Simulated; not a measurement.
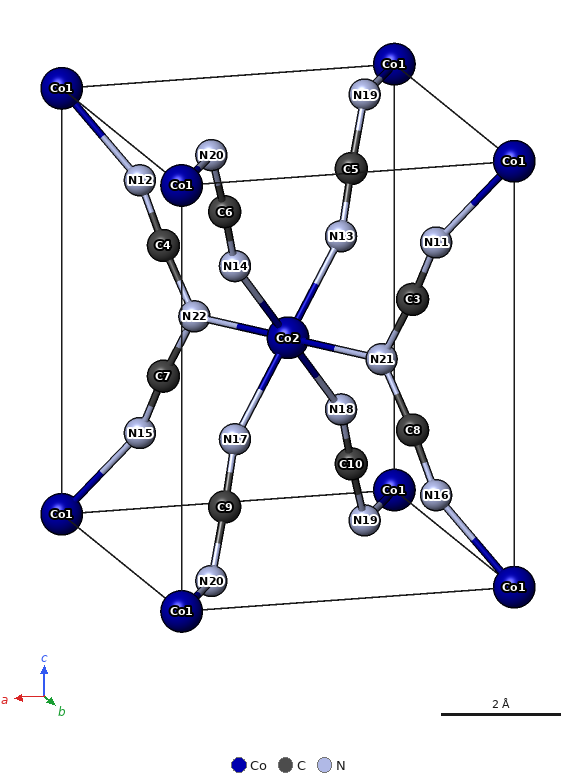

**Figure 1.** The structure (ball-and-stick view of the cell of the calculation, seen at an oblique angle; atoms are numbered from 1 in the order of the input).

**CoC4N6: field-gradient calculation (part 1 of 2)**

- system: CoC4N6 (22 atoms in the cell)
- method: DFT, PBE, plane-wave PAW, default files, scalar-relativistic, spin-polarised

It belongs to a series of runs on one base structure; here: x stretched by -2 %. Figures and captions count atoms from 1; the log counts them from 0 in places.

Log
```
Engine: dft, aarch64-unknown-linux-gnu
Pseudopotentials: kind: paw
Pseudopotential: Co, paw, valence charge 17, recommended cutoff 420 eV (normal), Co.paw
Pseudopotential: C, paw, valence charge 4, recommended cutoff 420 eV (normal), C.paw
Pseudopotential: N, paw, valence charge 5, recommended cutoff 420 eV (normal), N.paw
Functional definition: PBE
  parameter kappa = 0.804
  parameter beta = 0.06672455060314922
  exchange = pbe_x(kappa = kappa, mu = beta*pi^2/3)
  correlation = pbe_c(beta = beta)
Crystal: 22 atoms, lattice volume = 305.342 Å³
Basis set: ecut = 420 eV, 5969 PW (Γ), exchange–correlation on 80×96×100 points (8 copies of the dense FFT grid, shifted against one another)
Bands: 88, of which v1, the nominal top of the filled ones, is band 63 counted from 1 (62 counted from 0)
Symmetry: 8 space group operations
Space group: Pnnm (ITA 58), of the structure as read, at distance tolerance 6.7e-5 Å
Magnetic group: BNS 58.393 (UNI 491), of the structure as read, at distance tolerance 6.7e-5 Å
k-points: 27 of 80
Non-local potential: Co, projectors of the file, l = 0: 3, l = 1: 2, l = 2: 3, l = 3: 1
Non-local potential: C, projectors of the file, l = 0: 2, l = 1: 2, l = 2: 1
Non-local potential: N, projectors of the file, l = 0: 2, l = 1: 2, l = 2: 1
PAW form: soft (Blöchl's): semilocal exchange-correlation on the pseudo side does not see the compensation charge
PAW one-centre angular grid: Co, 590 points (default); XC on 64 Gauss nodes
PAW one-centre angular grid: C, 110 points (default); XC on 64 Gauss nodes
PAW one-centre angular grid: N, 110 points (default); XC on 64 Gauss nodes
Initial density: superposition of atomic densities (chi_scale 0.1, normalization cell, long waves kept (reshape's long-wave potential 0.12 eV rms))
Starting moments: Σ|m| = 6 μB on 2 of 22 sites
Initial wavefunctions: pseudopotential atomic-orbital guess
Functional: x = pbe(κ = 0.804, μ = 0.2195149727645171), c = pbe(β = 0.06672455060314922)
SCF iter   1: F=—  HF=-16872.174226 eV  |F-HF|=—  |Δ(HF+E_count)|=         —  Δρ=7.20e-2 (↑6.89e-2 ↓7.20e-2)  dr2=6.01e1  dr2_m=5.56e-1  M=6.000 μB ∫|m|=6.011 μB  β_m=0.30  ethr=3.10e-3  ⟨swp⟩=6.1  Hψ=20780  notcnv=0  defer=5
Mixer restart at iter 1: flushing history
preconditioner: auto → Kerker (q_TF=auto, 2.354 Å⁻¹)  [metal: Δε(μ)=0.019 eV  Ē_g=13.679 eV  σ=0.020 eV  W_gap=0.22  n_scr=72 (ndim 8)  ℏωp=22.3 eV  f_vac=0.115  D(μ)=7.45/eV (n_scr^D=46)]
spin=Collinear: Kerker preconditioning applied to the charge; magnetization (m = ρ↑ − ρ↓) channel mixes plain (no charge-response kernel on spin).
SCF iter   2: F=—  HF=-16864.740968 eV  |F-HF|=—  |Δ(HF+E_count)|=    7.43e0  Δρ=4.14e-2 (↑3.94e-2 ↓4.14e-2)  dr2=2.14e1  dr2_m=2.67e-1  M=6.000 μB ∫|m|=6.055 μB  β_m=0.46  ethr=3.10e-3  ⟨swp⟩=3.0  Hψ=9448  notcnv=0  defer=1022
SCF iter   3: F=—  HF=-16860.159718 eV  |F-HF|=—  |Δ(HF+E_count)|=    4.58e0  Δρ=1.92e-2 (↑1.46e-2 ↓1.92e-2)  dr2=5.44e0  dr2_m=1.01e-1  M=6.000 μB ∫|m|=6.145 μB  β_m=0.59  ethr=3.10e-3  ⟨swp⟩=2.0  Hψ=8590  notcnv=0  defer=1025
SCF iter   4: F=—  HF=-16858.673894 eV  |F-HF|=—  |Δ(HF+E_count)|=    1.49e0  Δρ=1.46e-2 (↑1.01e-2 ↓1.46e-2)  dr2=1.51e0  dr2_m=3.35e-2  M=6.000 μB ∫|m|=6.273 μB  β_m=0.56  ethr=3.10e-3  ⟨swp⟩=2.5  Hψ=7359  notcnv=0  defer=1025
SCF iter   5: F=—  HF=-16858.596656 eV  |F-HF|=—  |Δ(HF+E_count)|=   7.72e-2  Δρ=7.53e-3 (↑4.11e-3 ↓7.53e-3)  dr2=4.46e-1  dr2_m=3.13e-2  M=6.000 μB ∫|m|=6.285 μB  β_m=0.78  ethr=1.20e-3  ⟨swp⟩=2.0  Hψ=6337  notcnv=0  defer=1026
SCF iter   6: F=—  HF=-16858.776267 eV  |F-HF|=—  |Δ(HF+E_count)|=   1.80e-1  Δρ=5.37e-3 (↑2.45e-3 ↓5.37e-3)  dr2=1.59e-1  dr2_m=1.05e-2  M=6.000 μB ∫|m|=6.290 μB  β_m=0.86  ethr=3.54e-4  ⟨swp⟩=2.0  Hψ=8478  notcnv=0  defer=1026
SCF iter   7: F=—  HF=-16858.809329 eV  |F-HF|=—  |Δ(HF+E_count)|=   3.31e-2  Δρ=2.01e-3 (↑1.56e-3 ↓2.01e-3)  dr2=2.66e-2  dr2_m=6.50e-4  M=6.000 μB ∫|m|=6.254 μB  β_m=0.93  ethr=1.26e-4  ⟨swp⟩=2.1  Hψ=8679  notcnv=0  defer=1026
SCF iter   8: F=—  HF=-16858.822073 eV  |F-HF|=—  |Δ(HF+E_count)|=   1.27e-2  Δρ=1.37e-3 (↑9.14e-4 ↓1.37e-3)  dr2=1.29e-2  dr2_m=3.33e-4  M=6.000 μB ∫|m|=6.241 μB  β_m=0.97  ethr=2.11e-5  ⟨swp⟩=2.0  Hψ=8120  notcnv=0  defer=1026
SCF iter   9: F=—  HF=-16858.824850 eV  |F-HF|=—  |Δ(HF+E_count)|=   2.78e-3  Δρ=3.84e-4 (↑2.22e-4 ↓3.84e-4)  dr2=8.80e-4  dr2_m=1.28e-4  M=6.000 μB ∫|m|=6.235 μB  β_m=0.98  ethr=1.02e-5  ⟨swp⟩=2.0  Hψ=7455  notcnv=0  defer=1026
SCF iter  10: F=—  HF=-16858.825657 eV  |F-HF|=—  |Δ(HF+E_count)|=   8.07e-4  Δρ=2.19e-4 (↑1.30e-4 ↓2.19e-4)  dr2=2.62e-4  dr2_m=2.58e-5  M=6.000 μB ∫|m|=6.233 μB  β_m=0.99  ethr=6.98e-7  ⟨swp⟩=2.0  Hψ=8281  notcnv=0  defer=1026
SCF iter  11: F=—  HF=-16858.825903 eV  |F-HF|=—  |Δ(HF+E_count)|=   2.46e-4  Δρ=1.71e-4 (↑9.03e-5 ↓1.71e-4)  dr2=1.16e-4  dr2_m=1.12e-5  M=6.000 μB ∫|m|=6.231 μB  β_m=1.00  ethr=2.08e-7  ⟨swp⟩=2.0  Hψ=8224  notcnv=0  defer=1026
SCF iter  12: F=—  HF=-16858.825943 eV  |F-HF|=—  |Δ(HF+E_count)|=   3.91e-5  Δρ=1.05e-4 (↑6.21e-5 ↓1.05e-4)  dr2=5.32e-5  dr2_m=4.05e-6  M=6.000 μB ∫|m|=6.232 μB  β_m=1.00  ethr=9.20e-8  ⟨swp⟩=2.0  Hψ=8154  notcnv=0  defer=1026
SCF iter  13: F=—  HF=-16858.826065 eV  |F-HF|=—  |Δ(HF+E_count)|=   1.22e-4  Δρ=7.19e-5 (↑3.10e-5 ↓7.19e-5)  dr2=1.84e-5  dr2_m=2.38e-6  M=6.000 μB ∫|m|=6.232 μB  β_m=1.00  ethr=4.22e-8  ⟨swp⟩=2.0  Hψ=7488  notcnv=0  defer=1026
SCF iter  14: F=—  HF=-16858.826073 eV  |F-HF|=—  |Δ(HF+E_count)|=   8.35e-6  Δρ=2.86e-5 (↑1.90e-5 ↓2.86e-5)  dr2=4.29e-6  dr2_m=4.22e-7  M=6.000 μB ∫|m|=6.232 μB  β_m=1.00  ethr=1.46e-8  ⟨swp⟩=2.0  Hψ=8045  notcnv=0  defer=1026
SCF iter  15: F=—  HF=-16858.826075 eV  |F-HF|=—  |Δ(HF+E_count)|=   1.96e-6  Δρ=1.29e-5 (↑9.33e-6 ↓1.29e-5)  dr2=1.40e-6  dr2_m=4.16e-8  M=6.000 μB ∫|m|=6.232 μB  β_m=1.00  ethr=3.41e-9  ⟨swp⟩=2.0  Hψ=8157  notcnv=0  defer=1026
SCF iter  16: F=—  HF=-16858.826075 eV  |F-HF|=—  |Δ(HF+E_count)|=   2.03e-7  Δρ=5.18e-6 (↑2.53e-6 ↓5.18e-6)  dr2=2.34e-7  dr2_m=2.00e-8  M=6.000 μB ∫|m|=6.232 μB  β_m=1.00  ethr=1.11e-9  ⟨swp⟩=2.0  Hψ=7992  notcnv=0  defer=1026
SCF iter  17: F=-16858.826075 eV  HF=-16858.826075 eV  |F-HF|=2.45e-8  |Δ(HF+E_count)|=   8.70e-8  Δρ=2.25e-6 (↑1.71e-6 ↓2.25e-6)  dr2=6.87e-8  dr2_m=9.93e-10  M=6.000 μB ∫|m|=6.232 μB  ethr=7.94e-11  ⟨swp⟩=11.8  Hψ=29610  notcnv=0
SCF 1 converged in 17 iterations: F = -16858.826075 eV  dr2 = 6.87e-8
  greatest PAW one-centre occupation: 1.003 electrons in one spin orbital (limit 2), on the Co atom at site 1 (counted from 0), in its partial waves of l = 1
```

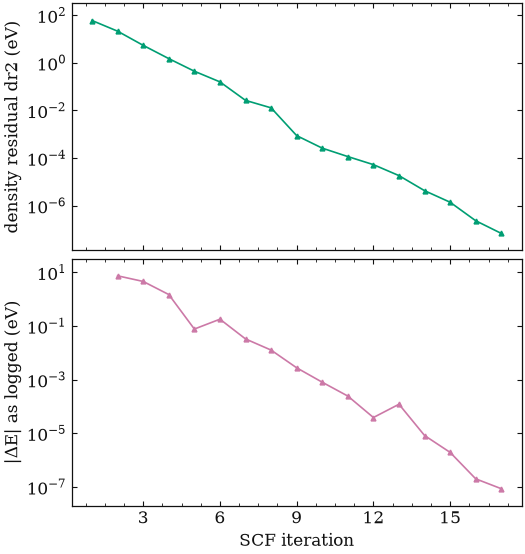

**Figure 2.** Convergence of the self-consistent field: density residual dr2 and size of the energy change against the SCF iteration. The residual falls at every step.

```
SCF converged after 17 iterations
Magnetization: 6.0000 μB (66.0000 up, 60.0000 down)
Absolute magnetization: 6.2343 μB (∫|ρ↑−ρ↓|, with the PAW one-centre terms)
Spin contamination: 0.0309 ħ² per cell (⟨S²⟩ above its minimum at these occupations)
Per-site moments (μB) at R_I (Å): [(2.4292780179307676, 0.8392724093133216), (2.42927801793077, 0.8392724093133216), (0.0009237304541520102, 0.4822850121160925), (0.0009237304541519991, 0.4822850121160926), (0.000923730454151992, 0.4822850121160925), (0.0009237304541519656, 0.4822850121160926), (0.0009237304541519887, 0.48228501211609304), (0.0009237304541519907, 0.48228501211609304), (0.0009237304541519892, 0.4822850121160929), (0.0009237304541519695, 0.4822850121160929), (0.03524079719617921, 0.4822850121160925), (0.03524079719617925, 0.4822850121160926), (0.035240797196179195, 0.4822850121160925), (0.035240797196179154, 0.4822850121160926), (0.03524079719617926, 0.48228501211609304), (0.03524079719617927, 0.48228501211609304), (0.035240797196179265, 0.4822850121160929), (0.03524079719617916, 0.4822850121160929), (0.0373442530960469, 0.5395364890761873), (0.0373442530960469, 0.5395364890761872), (0.03734425309604695, 0.5395364890761872), (0.0373442530960469, 0.5395364890761871)]
Free energy (F): -16858.826075 eV
Harris-Foulkes:  -16858.826075 eV  (|F-HF|=2.45e-8)
Internal energy: -16858.825988 eV  (E = F + TS)
E sigma→0 (E₀):  -16858.826031 eV
Entropy (-TS):   -0.000088 eV (-0.004 meV/atom)
Fermi energy:    3.022469 eV
--- Per-component energies (eV) ---
  E_band       = -1579.369967
  E_kinetic    = 3153.076262
  E_local      = -16150.385928  (includes V_loc(G=0)·N_el)
  E_nonlocal   = 1707.031463
  E_hartree    = 6366.070319
  E_xc         = -1390.374431
  E_vxc        = -1756.751069  (∫ρ·V_xc dr)
  E_paw        = -5358.798266  (= ΣΔE_a)
  E_vpaw       = -1264.463906  (= ΣTr[D̂ρ^β])
  E_aug_tail   = 0.001483  (compensation charges beyond the density's cutoff)
  E_ewald      = -5185.446890
  E_smearing   = -0.000088  (= −TS)
  E_closure    = 0.000000  (closes the sum)
  Σ components = -16858.826075   (vs F -16858.826075, Δ=0.00e0)
--- Forces (eV/Å), atoms counted from 1 ---
  atom   1  Co     0.00000000     0.00000000     0.00000000
  atom   2  Co     0.00000000     0.00000000    -0.00000000
  atom   3  C      0.00055528    -0.00131792    -0.05756652
  atom   4  C     -0.00055528     0.00131792    -0.05756652
  atom   5  C     -0.00055528    -0.00131792     0.05756652
  atom   6  C      0.00055528     0.00131792     0.05756652
  atom   7  C     -0.00055528     0.00131792     0.05756652
  atom   8  C      0.00055528    -0.00131792     0.05756652
  atom   9  C      0.00055528     0.00131792    -0.05756652
  atom  10  C     -0.00055528    -0.00131792    -0.05756652
  atom  11  N      0.06559765     0.01927301     0.10319316
  atom  12  N     -0.06559765    -0.01927301     0.10319316
  atom  13  N     -0.06559765     0.01927301    -0.10319316
  atom  14  N      0.06559765    -0.01927301    -0.10319316
  atom  15  N     -0.06559765    -0.01927301    -0.10319316
  atom  16  N      0.06559765     0.01927301    -0.10319316
  atom  17  N      0.06559765    -0.01927301     0.10319316
  atom  18  N     -0.06559765     0.01927301     0.10319316
  atom  19  N     -0.01899283    -0.06468904    -0.00000000
  atom  20  N      0.01899283     0.06468904     0.00000000
  atom  21  N      0.01899283    -0.06468904    -0.00000000
  atom  22  N     -0.01899283     0.06468904     0.00000000
  max |Σ_I F_I| component: 2.78e-17 eV/Å
--- Stress (GPa, compression-positive) ---
        2.084510      -0.000000       0.000000
       -0.000000       1.733521       0.000000
        0.000000       0.000000       2.468138
  P = ⅓ Tr σ = 2.0954 GPa (20.954 kbar)
```

Timing: the run behind this (22 atoms in its input) took 4 min on 2 threads of Arm Neoverse N1, with a peak memory of 1.3 GiB. Launch command: `dft run input.yaml --threads 2 --pin off --max-ram 5120MiB --backend cpu --events-out ev --progress --plain --runs-dir out`. The host was shared, and the program was a development build.
